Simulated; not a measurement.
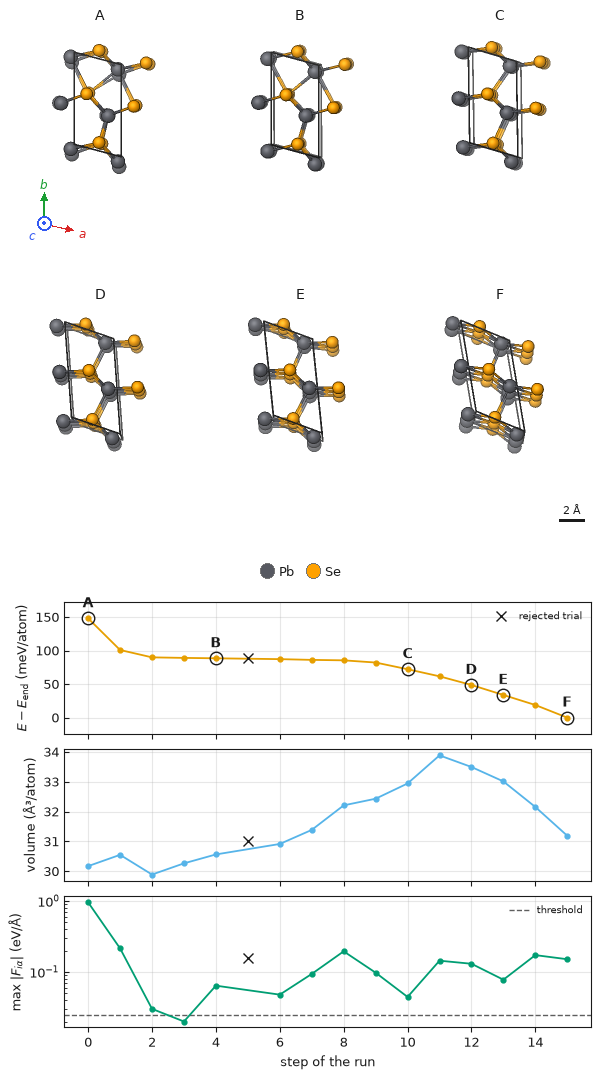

Frames of a relaxation of crystalline PbSe (a generated structure, set up in P1) (coarse preliminary run), marked on the history of the run. The picture is a ball-and-stick view of the cell of the calculation, seen along the c axis.

Level of theory: DFT PBE, scalar-relativistic, plane waves, PAW. Settings: plane-wave cutoff 420 eV; k-point mesh 4 × 4 × 2; occupations gaussian; smearing width 0.1 eV; no spin polarisation; cell and atoms relaxed; force threshold 0.025 eV/Å; at most 60 steps.

**Describe the path.**

The run was cut off at its time limit before the relaxation converged, so the last structure is only a point on the way. The largest move relative to the cell is that of a Se atom, 1.13 Å along [−2 −1 −2]. Largest moves by element: Se 1.13 Å, Pb 1.01 Å. The volume changes by +3.4 %, with a 4.050 → 4.361 Å (+7.7 %), b 7.877 → 7.721 Å (−2.0 %), c 8.074 → 8.736 Å (+8.2 %), α 104.0° → 91.9°, β 87.9° → 90.0°, γ 104.9° → 121.9°. Among the contacts that change: Pb–Se 2.932 → 5.196 Å, Pb–Se 3.101 → 5.210 Å, Pb–Se 3.319 → 5.196 Å, Pb–Se 3.356 → 5.212 Å. Near contacts open: Pb–Se (2.93 → 5.20 Å), Pb–Se (3.10 → 5.21 Å). Among the angles between lasting bonds that change: Se–Pb–Se 153.2° → 100.0°, Se–Pb–Se 119.1° → 164.9°, Pb–Se–Pb 145.0° → 99.9°. The space group stays P1 (No. 1). Over 14 accepted moves (15 points after the start) the energy falls by 148 meV per atom. Largest force component: 0.96 eV/Å at the start, 0.15 eV/Å at the end. Pressure: 0.64 GPa at the start and −0.24 GPa at the end. The line search rejected the trial step at point 5 of the run, counted from 0. Cost: 9.6 min on 1 thread of Arm Neoverse V2 (shared host), peak memory 0.57 GiB. From step 0 to 4: a Pb atom moves most (0.37 Å), volume +1.3 %, energy −59.6 meV per atom. From step 4 to 10: Se atoms move most (0.46 Å), volume +7.8 %, energy −16.3 meV per atom. From step 10 to 12: Se atoms move most (0.31 Å), volume +1.7 %, energy −23.5 meV per atom. From step 12 to 13: Se atoms move most (0.09 Å), volume −1.4 %, energy −14.9 meV per atom. From step 13 to 15: Pb and Se atoms move most (0.14 Å), volume −5.5 %, energy −33.8 meV per atom.

```csv
step,"E − E(0), meV/atom","largest force component, eV/Å","pressure, GPa","volume, Å³/atom",note
0,0.00,0.9566,0.64,30.173,
1,-47.19,0.2150,-0.38,30.552,
2,-58.20,0.0302,0.35,29.891,
3,-58.99,0.0201,-0.05,30.266,
4,-59.60,0.0642,0.09,30.565,
5,-59.44,0.1593,0.47,31.003,rejected
6,-60.84,0.0479,0.07,30.916,
7,-61.96,0.0938,0.26,31.386,
8,-62.63,0.1953,0.55,32.208,
9,-65.92,0.0977,0.20,32.432,
10,-75.88,0.0445,0.37,32.942,
11,-86.47,0.1442,-0.10,33.883,
12,-99.40,0.1306,-0.02,33.494,
13,-114.31,0.0778,-0.14,33.010,
14,-129.27,0.1728,0.05,32.154,
15,-148.11,0.1512,-0.24,31.190,
```
